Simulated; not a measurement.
**What a change does: single-point calculation on ZrO₂**

System: ZrO₂ (12 atoms in the cell).
Method of the first run: DFT PBEsol, scalar-relativistic, plane waves, PAW, no spin polarisation.

The structure was built on a prototype by a generator; it need not be a known phase. Text and figures count atoms from 1; the logs count them from 0 in places.

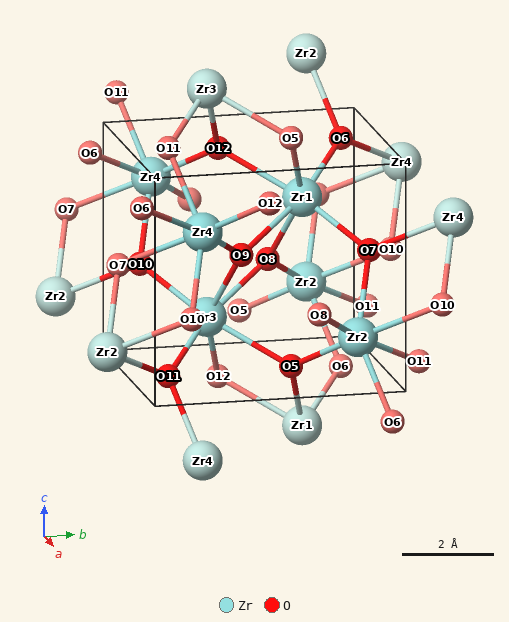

**Figure 1.** The input geometry (ball-and-stick view of the cell of the calculation, seen slightly off an axis; neighbours outside the cell are drawn fainter; atoms are numbered from 1 in the order of the input).

**The input, the first run**
```yaml
crystal:
  lattice:
    - [4.9873715531, 0.0, 0.0]
    - [0.0, 5.6728975262, 0.0]
    - [0.0, 0.0, 5.1953840616]
  atoms:
    - { symbol: Zr, position: [0.5, 0.6901260499, 0.75] }
    - { symbol: Zr, position: [0.0, 0.8098739501, 0.25] }
    - { symbol: Zr, position: [0.5, 0.3098739501, 0.25] }
    - { symbol: Zr, position: [0.0, 0.1901260499, 0.75] }
    - { symbol: O, position: [0.7264872006, 0.599310823, 0.0706589322] }
    - { symbol: O, position: [0.2264872006, 0.900689177, 0.9293410678] }
    - { symbol: O, position: [0.7735127994, 0.900689177, 0.5706589322] }
    - { symbol: O, position: [0.2735127994, 0.599310823, 0.4293410678] }
    - { symbol: O, position: [0.7264872006, 0.400689177, 0.5706589322] }
    - { symbol: O, position: [0.2264872006, 0.099310823, 0.4293410678] }
    - { symbol: O, position: [0.7735127994, 0.099310823, 0.0706589322] }
    - { symbol: O, position: [0.2735127994, 0.400689177, 0.9293410678] }
basis:
  ecutwfc: 420
kpoints:
  mp_grid: { grid: [6, 4, 6] }
  band_path:
    path:
      - [0.0, 0.0, 0.0]
      - [0.5, 0.0, 0.0]
      - [0.5, 0.5, 0.0]
      - [0.0, 0.5, 0.0]
      - [0.0, 0.0, 0.5]
      - [0.5, 0.0, 0.5]
      - [0.5, 0.5, 0.5]
      - [0.0, 0.5, 0.5]
      - [0.0, 0.0, 0.338542]
      - [0.0, 0.0, 0.380208]
    npoints: 1
hamiltonian:
  xc: pbesol
scf:
  occupations: { method: gaussian, width: 0.02 }
  n_extra_bands: 9
output:
  forces: true
  stress: true
  eigenvalues: true
```

Launched with:
```bash
dft run input.yaml --threads 4 --pin off --max-ram 10240MiB --backend cpu --events-out ev --progress --plain --runs-dir out
```

Hardware: 4 threads of Arm Neoverse V2, 24 GiB of memory available, shared host.

**Output, shortened to warnings, some set-up lines, iterations and results (the first run)**
```
Basis set: ecut = 420 eV, 2875 PW (Γ), exchange–correlation on 72×80×72 points (8 copies of the dense FFT grid, shifted against one another)
Symmetry: 8 space group operations
k-points: 48 of 144
Initial density: superposition of atomic densities (neutral atoms: chi_scale 0, normalization atom), corrected by the library's trained network
[...]
SCF iter   1: F=—  HF=-21022.522095 eV  |F-HF|=—  |Δ(HF+E_count)|=         —  Δρ=1.63e-2  dr2=3.06e-1  ethr=1.77e-3  ⟨swp⟩=5.8  Hψ=10461  notcnv=0
SCF iter   2: F=—  HF=-21022.451659 eV  |F-HF|=—  |Δ(HF+E_count)|=   7.04e-2  Δρ=4.26e-3  dr2=1.86e-2  ethr=3.18e-4  ⟨swp⟩=2.0  Hψ=4791  notcnv=0  defer=148
SCF iter   3: F=—  HF=-21022.448322 eV  |F-HF|=—  |Δ(HF+E_count)|=   3.34e-3  Δρ=1.72e-3  dr2=3.06e-3  ethr=1.94e-5  ⟨swp⟩=2.0  Hψ=4024  notcnv=0  defer=148
SCF iter   4: F=—  HF=-21022.448405 eV  |F-HF|=—  |Δ(HF+E_count)|=   8.33e-5  Δρ=2.54e-4  dr2=1.02e-4  ethr=3.18e-6  ⟨swp⟩=2.0  Hψ=4976  notcnv=0  defer=148
SCF iter   5: F=—  HF=-21022.448459 eV  |F-HF|=—  |Δ(HF+E_count)|=   5.39e-5  Δρ=5.08e-5  dr2=4.14e-6  ethr=1.06e-7  ⟨swp⟩=2.0  Hψ=3876  notcnv=0  defer=148
SCF iter   6: F=—  HF=-21022.448452 eV  |F-HF|=—  |Δ(HF+E_count)|=   7.23e-6  Δρ=1.01e-5  dr2=1.63e-7  ethr=4.31e-9  ⟨swp⟩=2.3  Hψ=4305  notcnv=0  defer=148
SCF iter   7: F=-21022.448452 eV  HF=-21022.448452 eV  |F-HF|=4.91e-9  |Δ(HF+E_count)|=   2.03e-7  Δρ=2.33e-6  dr2=6.22e-9  ethr=1.04e-10  ⟨swp⟩=9.1  Hψ=10948  notcnv=0
SCF 1 converged in 7 iterations: F = -21022.448452 eV  dr2 = 6.22e-9
NSCF: frozen V_eff on 10 k-points
SCF converged after 7 iterations
Free energy (F): -21022.448452 eV
Harris-Foulkes:  -21022.448452 eV  (|F-HF|=4.91e-9)
Internal energy: -21022.448452 eV  (E = F + TS)
E sigma→0 (E₀):  -21022.448452 eV
Fermi energy:    11.590106 eV
--- Per-component energies (eV) ---
  E_band       = -438.148394
  E_kinetic    = 2742.362530
  E_local      = -5249.471422  (includes V_loc(G=0)·N_el)
  E_nonlocal   = 694.765047
  E_hartree    = 1748.833288
  E_xc         = -1231.830856
  E_vxc        = -1518.519157  (∫ρ·V_xc dr)
  E_paw        = -12814.191673  (= ΣΔE_a)
  E_vpaw       = -604.972327  (= ΣTr[D̂ρ^β])
  E_aug_tail   = 0.019692  (compensation charges beyond the density's cutoff)
  E_ewald      = -6913.880244
  E_core_change = 0.945185  (= ΣΔE_core)
  E_smearing   = -0.000000  (= −TS)
  E_closure    = 0.000000  (closes the sum)
  Σ components = -21022.448452   (vs F -21022.448452, Δ=0.00e0)
--- Forces (eV/Å), atoms counted from 1 ---
  atom   1  Zr    -0.00000000     0.00138821     0.00000000
  atom   2  Zr     0.00000000    -0.00138821     0.00000000
  atom   3  Zr     0.00000000    -0.00138821    -0.00000000
  atom   4  Zr    -0.00000000     0.00138821     0.00000000
  atom   5  O     -0.00135576    -0.00223537    -0.00202413
  atom   6  O     -0.00135576     0.00223537     0.00202413
  atom   7  O      0.00135576     0.00223537    -0.00202413
  atom   8  O      0.00135576    -0.00223537     0.00202413
  atom   9  O     -0.00135576     0.00223537    -0.00202413
  atom  10  O     -0.00135576    -0.00223537     0.00202413
  atom  11  O      0.00135576    -0.00223537    -0.00202413
  atom  12  O      0.00135576     0.00223537     0.00202413
  max |Σ_I F_I| component: 4.77e-18 eV/Å
--- Stress (GPa, compression-positive) ---
        0.010615      -0.000000       0.000000
       -0.000000       0.000169       0.000000
        0.000000       0.000000      -0.017314
  P = ⅓ Tr σ = -0.0022 GPa (-0.022 kbar)
```

The input of the second run differs as follows (lines with − go, lines with + come):
```diff
-  ecutwfc: 420
+  ecutwfc: 500
-  xc: pbesol
+  xc: r2scan
```

What does this change do to the results?

The total energies belong to different methods, so their difference says nothing on which is more stable or more accurate. The gap on the mesh goes from 4.32 to 4.93 eV. The pressure goes from 0.00 to 2.91 GPa. The largest force goes from 0.003 to 0.062 eV/Å. The functional changes from PBEsol to r2SCAN. The number of SCF iterations is the same. The plane waves at Γ go from 2875 to 3749. On the same kind of shared host the second run took about 2 times as long.

**Output, shortened to warnings, some set-up lines, iterations and results (the second run)**
```
Basis set: ecut = 500 eV, 3749 PW (Γ), exchange–correlation on 160×180×160 points (64 copies of the dense FFT grid, shifted against one another)
Symmetry: 8 space group operations
k-points: 48 of 144
Initial density: superposition of atomic densities (neutral atoms: chi_scale 0, normalization atom), corrected by the library's trained network
[...]
SCF iter   1: F=—  HF=-21352.254209 eV  |F-HF|=—  |Δ(HF+E_count)|=         —  Δρ=1.46e-2  dr2=3.87e-1  dr2_τ=7.56e-1  ethr=1.77e-3  ⟨swp⟩=6.6  Hψ=9727  notcnv=0
SCF iter   2: F=—  HF=-21352.405444 eV  |F-HF|=—  |Δ(HF+E_count)|=   1.51e-1  Δρ=6.66e-3  dr2=2.98e-2  dr2_τ=1.47e-2  ethr=4.03e-4  ⟨swp⟩=2.1  Hψ=4974  notcnv=0  defer=151
SCF iter   3: F=—  HF=-21352.402994 eV  |F-HF|=—  |Δ(HF+E_count)|=   2.45e-3  Δρ=2.76e-3  dr2=6.45e-3  dr2_τ=8.27e-4  ethr=3.11e-5  ⟨swp⟩=2.1  Hψ=4758  notcnv=0  defer=151
SCF iter   4: F=—  HF=-21352.402592 eV  |F-HF|=—  |Δ(HF+E_count)|=   4.02e-4  Δρ=4.52e-4  dr2=1.60e-4  dr2_τ=3.40e-5  ethr=6.72e-6  ⟨swp⟩=2.0  Hψ=4911  notcnv=0  defer=151
SCF iter   5: F=—  HF=-21352.402657 eV  |F-HF|=—  |Δ(HF+E_count)|=   6.48e-5  Δρ=1.09e-4  dr2=1.68e-5  dr2_τ=1.30e-6  ethr=1.67e-7  ⟨swp⟩=2.0  Hψ=4762  notcnv=0  defer=151
SCF iter   6: F=—  HF=-21352.402489 eV  |F-HF|=—  |Δ(HF+E_count)|=   1.68e-4  Δρ=3.29e-5  dr2=1.77e-6  dr2_τ=9.79e-8  ethr=1.75e-8  ⟨swp⟩=2.0  Hψ=4136  notcnv=0  defer=151
SCF iter   7: F=-21352.402489 eV  HF=-21352.402489 eV  |F-HF|=1.52e-8  |Δ(HF+E_count)|=   2.42e-7  Δρ=5.24e-6  dr2=4.05e-8  dr2_τ=2.33e-9  ethr=1.04e-10  ⟨swp⟩=9.1  Hψ=12567  …
SCF 1 converged in 7 iterations: F = -21352.402489 eV  dr2 = 4.05e-8
NSCF: frozen V_eff on 10 k-points
SCF converged after 7 iterations
Free energy (F): -21352.402489 eV
Harris-Foulkes:  -21352.402489 eV  (|F-HF|=1.52e-8)
Internal energy: -21352.402489 eV  (E = F + TS)
E sigma→0 (E₀):  -21352.402489 eV
Fermi energy:    11.682725 eV
--- Per-component energies (eV) ---
  E_band       = -508.452886
  E_kinetic    = 2756.230991
  E_local      = -5253.955470  (includes V_loc(G=0)·N_el)
  E_nonlocal   = 678.159895
  E_hartree    = 1761.154029
  E_xc         = -1220.599231
  E_vxc        = -1704.222291  (∫ρ·V_xc dr)
  E_paw        = -13158.606157  (= ΣΔE_a)
  E_vpaw       = -611.523768  (= ΣTr[D̂ρ^β])
  E_aug_tail   = 0.008191  (compensation charges beyond the density's cutoff)
  E_vtau       = 104.531845  (kinetic-family band-sum trace: ∫τ·v_τ [+ j·A + Jᵃ·Aᵃ] dr)
  E_ewald      = -6913.880244
  E_core_change = -0.914494  (= ΣΔE_core)
  E_smearing   = -0.000000  (= −TS)
  E_closure    = -0.000000  (closes the sum)
  Σ components = -21352.402489   (vs F -21352.402489, Δ=0.00e0)
--- Forces (eV/Å), atoms counted from 1 ---
  atom   1  Zr    -0.00000000     0.06155485     0.00000000
  atom   2  Zr     0.00000000    -0.06155485    -0.00000000
  atom   3  Zr     0.00000000    -0.06155485    -0.00000000
  atom   4  Zr    -0.00000000     0.06155485     0.00000000
  atom   5  O      0.03728083    -0.01833271     0.00028222
  atom   6  O      0.03728083     0.01833271    -0.00028222
  atom   7  O     -0.03728083     0.01833271     0.00028222
  atom   8  O     -0.03728083    -0.01833271    -0.00028222
  atom   9  O      0.03728083     0.01833271     0.00028222
  atom  10  O      0.03728083    -0.01833271    -0.00028222
  atom  11  O     -0.03728083    -0.01833271     0.00028222
  atom  12  O     -0.03728083     0.01833271    -0.00028222
  max |Σ_I F_I| component: 1.39e-17 eV/Å
--- Stress (GPa, compression-positive) ---
        2.859371      -0.000000      -0.000000
       -0.000000       2.694658       0.000000
       -0.000000       0.000000       3.174780
  P = ⅓ Tr σ = 2.9096 GPa (29.096 kbar)
```

**The two runs side by side**

| quantity | the first run | the second run |
| --- | --- | --- |
| outcome | converged | converged |
| free energy per atom (eV) | −1751.8707 | −1779.3669 |
| gap on the mesh (eV) | 4.32 | 4.93 |
| pressure (GPa) | 0.00 | 2.91 |
| largest force (eV/Å) | 0.003 | 0.062 |
| SCF iterations | 7 | 7 |
| irreducible k-points | 48 | 48 |
| plane waves at Γ | 2875 | 3749 |
| wall time (shared host) | 6.7 s | 13 s |
